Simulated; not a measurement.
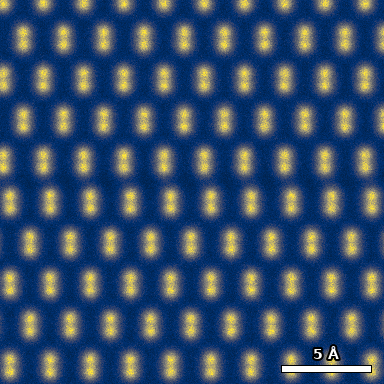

iDPC-like image of Ir (P6_3/mmc, No. 194) along [101]. Simulated as the projected potential of neutral atoms (B = 0.5 Å²) blurred by a 0.50 Å probe, the thin-sample limit of integrated differential phase contrast. Shot noise was added.

One planar defect was built into the perfect crystal by geometry alone, without relaxation. Host structure: the end point of a relaxation with the program, DFT, LDA (PW92), plane waves (420 eV) with PAW, scalar-relativistic; the starting structure was generated, so it need not be a known form of this composition.

Find the planar defect and say what kind it is.

A planar fault (a stacking fault) runs horizontally about 10 Å below the top edge. The part above it is shifted along the boundary by 1/3 of the 2.30 Å repeat of the rows (0.8 Å to the right, the same as 1.5 Å to the left); both parts keep the same orientation.

Cost: the run behind this (2 atoms in its input) needed 4.3 s on 2 threads of Intel Xeon 6975P-C (Granite Rapids). The host was shared, and the program was a development build.
